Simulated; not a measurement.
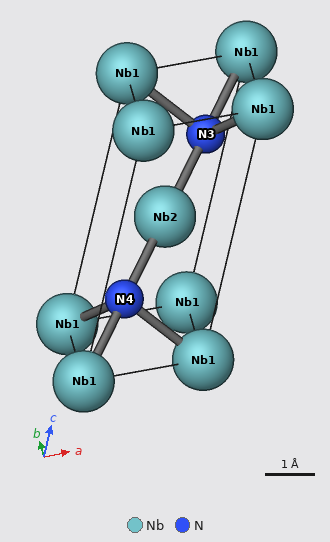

The structure as given in the input (ball-and-stick view of the reduced cell, seen at an oblique angle; atoms are numbered from 1 in the order of the input).

**Two runs on NbN**

System: NbN (4 atoms in the cell).
Method of run A: DFT, r2SCAN, plane waves, PAW, spin-polarised.

The structure is a generated one, with these elements put on the sites of a known structure type; it need not be a known phase. Text and figures count atoms from 1; the logs count them from 0 in places.

Input, run A:
```yaml
crystal:
  lattice:
    - [4.36532316, 2.18266158, 2.18266158]
    - [2.18266158, 4.36532316, 2.18266158]
    - [2.18266158, 2.18266158, 4.36532316]
  atoms:
    - { symbol: Nb, position: [0.0, 0.0, 0.0] }
    - { symbol: Nb, position: [0.5, 0.5, 0.5] }
    - { symbol: "N", position: [0.25, 0.25, 0.25] }
    - { symbol: "N", position: [0.75, 0.75, 0.75] }
kpoints:
  mp_grid: { grid: [7, 7, 7], shift: [0, 0, 0] }
magnetization:
  spin_polarized: true
scf:
  occupations: { method: tetrahedron }
hamiltonian:
  pseudopotentials: { kind: paw }
  xc: r2scan
basis:
  ecutwfc: 500
output:
  forces: true
  stress: true
  eigenvalues: true
  write_density: true
  write_potential: true
  elf: true
  volumetric_format: npy
relax:
  max_steps: 40
  cell: {}
  f_tol: 0.1
  max_displacement: 0.1
accuracy: high
```

Command:
```bash
dft run input.yaml --threads 1 --pin off --max-ram 2560MiB --backend cpu --events-out ev --progress --plain --runs-dir out
```

Hardware: 1 thread of Arm Neoverse V1, 24 GiB of memory available, shared host.

Output, shortened to warnings, some set-up lines, iterations and results (run A):
```
Warning: relax: with tetrahedron occupations the Hellmann–Feynman forces and the energy need not agree along the walk (scf.occupations.method in the input reference, under Limitations); prefer a smearing scheme for the relaxation and re-run the relaxed geometry with tetrahedron occupations for the final energies/DOS
Warning: output.forces, output.stress, relax.cell or npt_langevin: where a Kohn–Sham band that disperses or a degenerate level is filled in part under the method tetrahedron, the forces or the stress that this run publishes need not agree with its energy (scf.occupations.method in the input reference, under Limitations); prefer a smearing scheme for the forces or the stress
Basis set: ecut = 500 eV, 1075 PW (Γ), FFT grids on a1−a2, a2, −a2+a3, exchange–correlation on 135×225×135 points (125 copies of the dense FFT grid, shifted against one another)
Symmetry: 24 space group operations
k-points: 44 of 343
Initial density: superposition of atomic densities (chi_scale 0.1, normalization cell, long waves kept (reshape's long-wave potential 0.00 eV rms))
[...]
SCF iter   1: F=—  HF=-9902.847797 eV  |F-HF|=—  |Δ(HF+E_count)|=         —  Δρ=5.80e-2 (↑5.80e-2 ↓5.80e-2)  dr2=7.51e0  dr2_τ=2.50e-1  dr2_m=0.00e0  M=0.000 μB ∫|m|=0.000 μB …
SCF iter   2: F=—  HF=-9901.775573 eV  |F-HF|=—  |Δ(HF+E_count)|=    1.07e0  Δρ=3.45e-2 (↑3.45e-2 ↓3.45e-2)  dr2=2.56e0  dr2_τ=2.31e-2  dr2_m=0.00e0  M=0.000 μB ∫|m|=0.000 μB …
SCF iter   3: F=—  HF=-9899.410586 eV  |F-HF|=—  |Δ(HF+E_count)|=    2.36e0  Δρ=4.39e-2 (↑4.15e-2 ↓4.39e-2)  dr2=1.57e-1  dr2_τ=8.85e-2  dr2_m=6.18e-1  M=2.532 μB ∫|m|=2.532 …
SCF iter   4: F=—  HF=-9900.889827 eV  |F-HF|=—  |Δ(HF+E_count)|=         —  Δρ=3.09e-2 (↑3.09e-2 ↓2.62e-2)  dr2=1.17e-1  dr2_τ=4.09e-2  dr2_m=2.45e-1  M=0.885 μB ∫|m|=0.885 …
SCF iter   5: F=—  HF=-9901.066255 eV  |F-HF|=—  |Δ(HF+E_count)|=   1.76e-1  Δρ=2.04e-2 (↑2.04e-2 ↓1.72e-2)  dr2=3.43e-2  dr2_τ=2.31e-3  dr2_m=1.17e-1  M=0.613 μB ∫|m|=0.614 …
[... 51 lines ...]
SCF iter   4: F=—  HF=-9901.317690 eV  |F-HF|=—  |Δ(HF+E_count)|=   1.46e-7  Δρ=1.50e-6 (↑1.50e-6 ↓1.50e-6)  dr2=2.40e-9  dr2_τ=1.80e-10  dr2_m=0.00e0  M=0.000 μB ∫|m|=0.000 …
SCF iter   5: F=—  HF=-9901.317690 eV  |F-HF|=—  |Δ(HF+E_count)|=   9.20e-8  Δρ=2.97e-7 (↑2.97e-7 ↓2.97e-7)  dr2=8.65e-11  dr2_τ=4.17e-12  dr2_m=0.00e0  M=0.000 μB ∫|m|=0.000 …
SCF iter   6: F=-9901.317690 eV  HF=-9901.317690 eV  |F-HF|=1.09e-11  |Δ(HF+E_count)|=   3.58e-8  Δρ=6.63e-8 (↑6.63e-8 ↓6.63e-8)  dr2=5.74e-12  dr2_τ=7.90e-14  dr2_m=0.00e0  …
SCF 6 converged in 6 iterations: F = -9901.317690 eV  dr2 = 5.74e-12
relax step   5: F+E_penalty+E_count = -9901.31768988 eV  Δ(F+E_penalty+E_count) = -9.450e-4 eV  max|allowed force component| = 2.524e-29 eV/Å  Δτ_max = 0.0000 Å  P = +0.003 …
basis re-selected at this cell: Δ(F+E_penalty+E_count) = -9.450e-4 eV, ΔP = -0.000 GPa vs the last step (what re-selecting the basis moved, of the pressure what is left beyond the Pulay correction that the steps carried, after the strain that the cell walked since its last selection, with what the …
SCF converged after 6 iterations
Stability not checked: this state was not tested for a lower state beside it, because cold or Methfessel-Paxton smearing, or corrected tetrahedra, fill the levels in a way that the test cannot read (fill_not_monotonic; see scf.lower_state_search)
Magnetization: 0.0000 μB (18.0000 up, 18.0000 down)
Absolute magnetization: 0.0000 μB (∫|ρ↑−ρ↓|)
Spin contamination: 0.0000 ħ² per cell (⟨S²⟩ above its minimum at these occupations)
Per-site moments (μB) at R_I (Å): [(0.0, 0.9097442960210477), (0.0, 0.9097442960210471), (0.0, 0.9097442960210477), (0.0, 0.9097442960210471)]
Free energy (F): -9901.317690 eV
Harris-Foulkes:  -9901.317690 eV  (|F-HF|=1.09e-11)
Internal energy: -9901.316135 eV  (E = F + TS)
E sigma→0 (E₀):  -9901.317690 eV
Entropy (-TS):   -0.001555 eV (-0.389 meV/atom)
Fermi energy:    20.449982 eV
--- Per-component energies (eV) ---
  E_band       = -55.451522
  E_kinetic    = 1055.805967
  E_local      = -1458.799460  (includes V_loc(G=0)·N_el)
  E_nonlocal   = 326.204026
  E_hartree    = 440.827705
  E_xc         = -461.694908
  E_vxc        = -645.536241  (∫ρ·V_xc dr)
  E_paw        = -6436.936779  (= ΣΔE_a)
  E_vpaw       = -253.557404  (= ΣTr[D̂ρ^β])
  E_aug_tail   = 0.000038  (compensation charges beyond the density's cutoff)
  E_vtau       = 38.776119  (kinetic-family band-sum trace: ∫τ·v_τ [+ j·A + Jᵃ·Aᵃ] dr)
  E_ewald      = -3366.278733
  E_core_change = -0.443991  (= ΣΔE_core)
  E_smearing   = -0.001555  (= −TS)
  E_closure    = -0.000000  (closes the sum)
  Σ components = -9901.317690   (vs F -9901.317690, Δ=0.00e0)
--- Forces (eV/Å), atoms counted from 1 ---
  atom   1  Nb    -0.00000000     0.00000000     0.00000000
  atom   2  Nb    -0.00000000     0.00000000     0.00000000
  atom   3  N      0.00000000     0.00000000     0.00000000
  atom   4  N      0.00000000     0.00000000     0.00000000
  max |Σ_I F_I| component: 3.37e-29 eV/Å
--- Stress (GPa, compression-positive) ---
        0.002714      -0.006337      -0.006337
[...]
```

For run B the input was changed thus:
```diff
-  occupations: { method: tetrahedron }
+  occupations: { method: fermi_dirac, width: 0.053 }
-  f_tol: 0.1
-  max_displacement: 0.1
-accuracy: high
```

Predict how the results change.

The energy of run B (smearing taken to zero) is 2.5 meV per atom higher, the joint effect of these numerical settings.

Output, shortened to warnings, some set-up lines, iterations and results (run B):
```
Basis set: ecut = 500 eV, 1075 PW (Γ), FFT grids on a1−a2, a2, −a2+a3, exchange–correlation on 96×160×96 points (64 copies of the dense FFT grid, shifted against one another)
Symmetry: 24 space group operations
k-points: 44 of 343
Initial density: superposition of atomic densities (chi_scale 0.1, normalization cell, long waves kept (reshape's long-wave potential 0.00 eV rms))
[...]
SCF iter   1: F=—  HF=-9902.863550 eV  |F-HF|=—  |Δ(HF+E_count)|=         —  Δρ=5.78e-2 (↑5.78e-2 ↓5.78e-2)  dr2=7.45e0  dr2_τ=2.48e-1  dr2_m=0.00e0  M=0.000 μB ∫|m|=0.000 μB …
SCF iter   2: F=—  HF=-9901.784351 eV  |F-HF|=—  |Δ(HF+E_count)|=    1.08e0  Δρ=3.43e-2 (↑3.43e-2 ↓3.43e-2)  dr2=2.53e0  dr2_τ=2.30e-2  dr2_m=0.00e0  M=0.000 μB ∫|m|=0.000 μB …
SCF iter   3: F=—  HF=-9899.396093 eV  |F-HF|=—  |Δ(HF+E_count)|=    2.39e0  Δρ=4.40e-2 (↑4.14e-2 ↓4.40e-2)  dr2=1.45e-1  dr2_τ=8.87e-2  dr2_m=6.21e-1  M=2.544 μB ∫|m|=2.544 …
SCF iter   4: F=—  HF=-9900.911072 eV  |F-HF|=—  |Δ(HF+E_count)|=         —  Δρ=3.19e-2 (↑3.19e-2 ↓2.70e-2)  dr2=1.10e-1  dr2_τ=4.36e-2  dr2_m=2.68e-1  M=0.823 μB ∫|m|=0.823 …
SCF iter   5: F=—  HF=-9901.092902 eV  |F-HF|=—  |Δ(HF+E_count)|=   1.82e-1  Δρ=1.95e-2 (↑1.95e-2 ↓1.63e-2)  dr2=3.52e-2  dr2_τ=1.61e-3  dr2_m=1.04e-1  M=0.653 μB ∫|m|=0.653 …
[... 42 lines ...]
SCF iter   4: F=—  HF=-9901.318321 eV  |F-HF|=—  |Δ(HF+E_count)|=   7.02e-9  Δρ=1.53e-6 (↑1.53e-6 ↓1.53e-6)  dr2=2.63e-9  dr2_τ=1.93e-10  dr2_m=0.00e0  M=0.000 μB ∫|m|=0.000 …
SCF iter   5: F=—  HF=-9901.318321 eV  |F-HF|=—  |Δ(HF+E_count)|=   2.38e-9  Δρ=3.17e-7 (↑3.17e-7 ↓3.17e-7)  dr2=1.17e-10  dr2_τ=5.51e-12  dr2_m=0.00e0  M=0.000 μB ∫|m|=0.000 …
SCF iter   6: F=-9901.318321 eV  HF=-9901.318321 eV  |F-HF|=3.64e-12  |Δ(HF+E_count)|=  8.91e-11  Δρ=9.00e-8 (↑9.00e-8 ↓9.00e-8)  dr2=1.14e-11  dr2_τ=1.59e-13  dr2_m=0.00e0  …
SCF 6 converged in 6 iterations: F = -9901.318321 eV  dr2 = 1.14e-11
relax step   5: F+E_penalty+E_count = -9901.31832097 eV  Δ(F+E_penalty+E_count) = -9.635e-4 eV  max|allowed force component| = 1.004e-28 eV/Å  Δτ_max = 0.0000 Å  P = -0.001 …
basis re-selected at this cell: Δ(F+E_penalty+E_count) = -9.635e-4 eV, ΔP = -0.000 GPa vs the last step (what re-selecting the basis moved, of the pressure what is left beyond the Pulay correction that the steps carried, after the strain that the cell walked since its last selection, with what the …
SCF converged after 6 iterations
Magnetization: 0.0000 μB (18.0000 up, 18.0000 down)
Absolute magnetization: 0.0000 μB (∫|ρ↑−ρ↓|)
Spin contamination: 0.0000 ħ² per cell (⟨S²⟩ above its minimum at these occupations)
Per-site moments (μB) at R_I (Å): [(0.0, 0.909869354553685), (0.0, 0.9098693545536861), (0.0, 0.9098693545536861), (0.0, 0.909869354553685)]
Free energy (F): -9901.318321 eV
Harris-Foulkes:  -9901.318321 eV  (|F-HF|=3.64e-12)
Internal energy: -9901.296768 eV  (E = F + TS)
E sigma→0 (E₀):  -9901.307545 eV
Entropy (-TS):   -0.021553 eV (-5.388 meV/atom)
Fermi energy:    20.431109 eV
--- Per-component energies (eV) ---
  E_band       = -55.735398
  E_kinetic    = 1055.755312
  E_local      = -1459.470583  (includes V_loc(G=0)·N_el)
  E_nonlocal   = 326.216288
  E_hartree    = 441.029252
  E_xc         = -461.678216
  E_vxc        = -645.519349  (∫ρ·V_xc dr)
  E_paw        = -6436.933270  (= ΣΔE_a)
  E_vpaw       = -253.554937  (= ΣTr[D̂ρ^β])
  E_aug_tail   = 0.000039  (compensation charges beyond the density's cutoff)
  E_vtau       = 38.779300  (kinetic-family band-sum trace: ∫τ·v_τ [+ j·A + Jᵃ·Aᵃ] dr)
  E_ewald      = -3365.771600
  E_core_change = -0.443991  (= ΣΔE_core)
  E_smearing   = -0.021553  (= −TS)
  E_closure    = 0.000000  (closes the sum)
  Σ components = -9901.318321   (vs F -9901.318321, Δ=0.00e0)
--- Forces (eV/Å), atoms counted from 1 ---
  atom   1  Nb     0.00000000     0.00000000     0.00000000
  atom   2  Nb     0.00000000     0.00000000     0.00000000
  atom   3  N      0.00000000     0.00000000     0.00000000
  atom   4  N      0.00000000     0.00000000     0.00000000
  max |Σ_I F_I| component: 5.41e-28 eV/Å
--- Stress (GPa, compression-positive) ---
       -0.000673      -0.001311      -0.001311
       -0.001311      -0.000673      -0.001311
       -0.001311      -0.001311      -0.000673
  P = ⅓ Tr σ = -0.0007 GPa (-0.007 kbar)
--- Relaxed structure (4 steps of the walk, 4 accepted, 1 SCFs on fresh bases) ---
[...]
```

The two runs side by side:

| quantity | run A | run B |
| --- | --- | --- |
| outcome | converged | converged |
| free energy per atom (eV) | −2475.3294 | −2475.3296 |
| energy per atom, smearing taken to zero (eV) | −2475.3294 | −2475.3269 |
| net moment of the cell (μB) | 0.00 | 0.00 |
| absolute moment of the cell (μB) | 0.00 | 0.00 |
| pressure (GPa) | 0.00 | 0.00 |
| largest force (eV/Å) | 0.000 | 0.000 |
| irreducible k-points | 44 | 44 |
| wall time (shared host) | 53 s | 53 s |

For run A: Warnings: spin is on but no starting moments are given; forces and stress from tetrahedron occupations may miss the slope of the energy. For run B: Warnings: spin is on but no starting moments are given.
